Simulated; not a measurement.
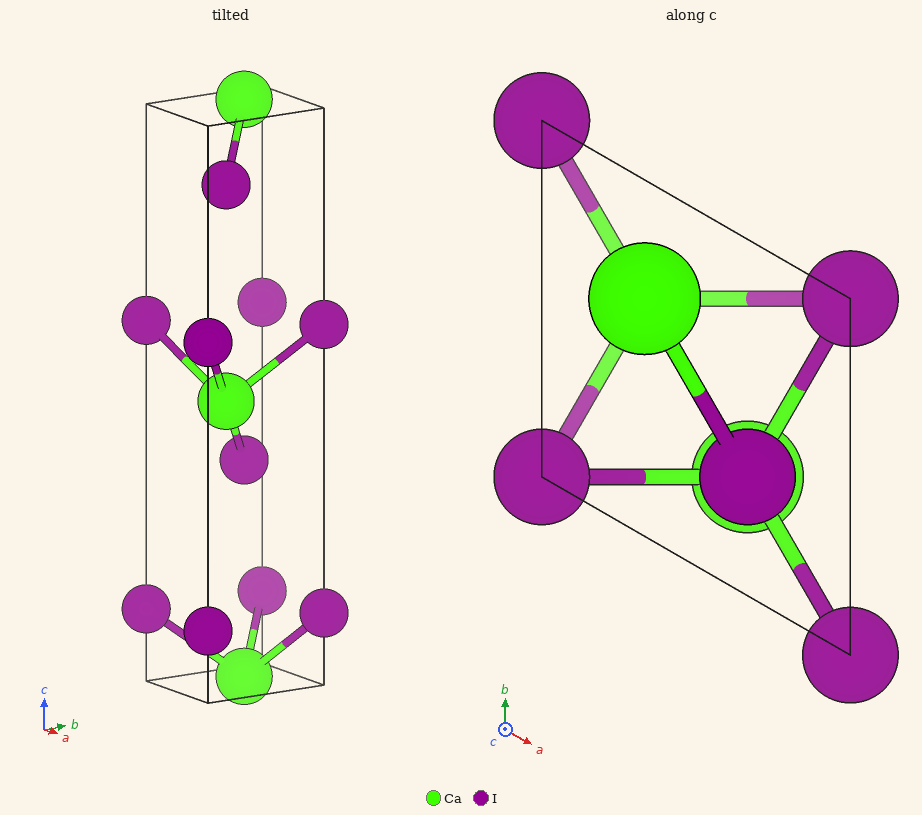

Structure drawing (ball-and-stick), viewed slightly off an axis and along the c axis. The parallelepiped is the conventional unit cell. Cell: a = 4.27 Å, b = 4.27 Å, c = 13.77 Å, α = 90.00°, β = 90.00°, γ = 120.00°.

The structure is a generated cell, made by putting these elements into a known structure type (the compound may or may not exist in this form); no relaxation was done. The program was used for an electronic-structure calculation on it.

**In words:**

The formula is CaI$_{2}$. It belongs to space group P6_3mc (No. 186) and has a primitive hexagonal lattice. One cell contains 2 Ca, 4 I, 6 atoms in all. Each Ca has six I in an octahedral arrangement at about 3.0 Å. Each I atom has three Ca in a trigonal pyramidal arrangement at about 3.0 Å around it. The contacts within bonding distance build CaI2 layers parallel to (001).

Results below were computed with DFT, PAW plane waves, r2SCAN; the settings were E_cut = 500 eV, a 7×7×2 mesh of k-points, Fermi-Dirac smearing of 0.017 eV, no spin polarisation.

**Does it come out as a metal, or with a gap?**

An insulator at this level, with a gap of 3.89 eV on the k-mesh.

**How charged are the atoms, by the Bader scheme?**

Ca +1.47 e; I -0.74 e.

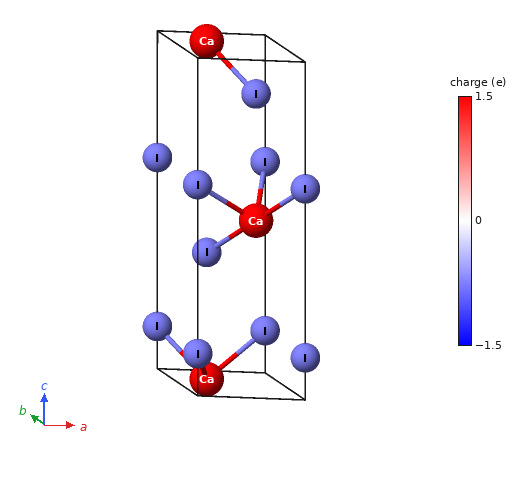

The atoms coloured by those charges. The run's cell of 6 atoms is drawn.

**Do the forces and the stress vanish for this geometry?**

No. The largest force is 0.62 eV/Å, on I. The pressure is 4.6 GPa, so the cell would expand.

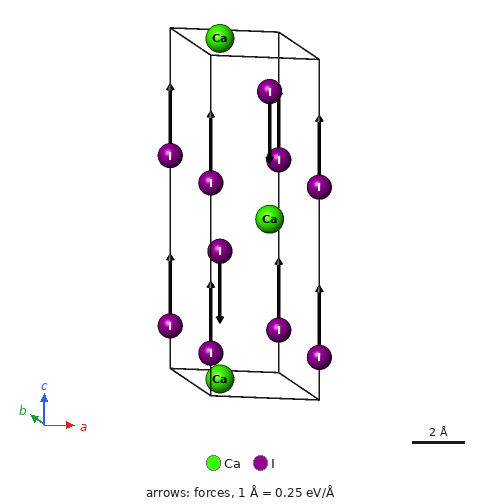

The forces as arrows. The run's cell of 6 atoms is drawn.

Time and hardware: the run behind this (6 atoms in its input) took 2.1 min of wall time on one thread (processor not recorded). The program was a development build.
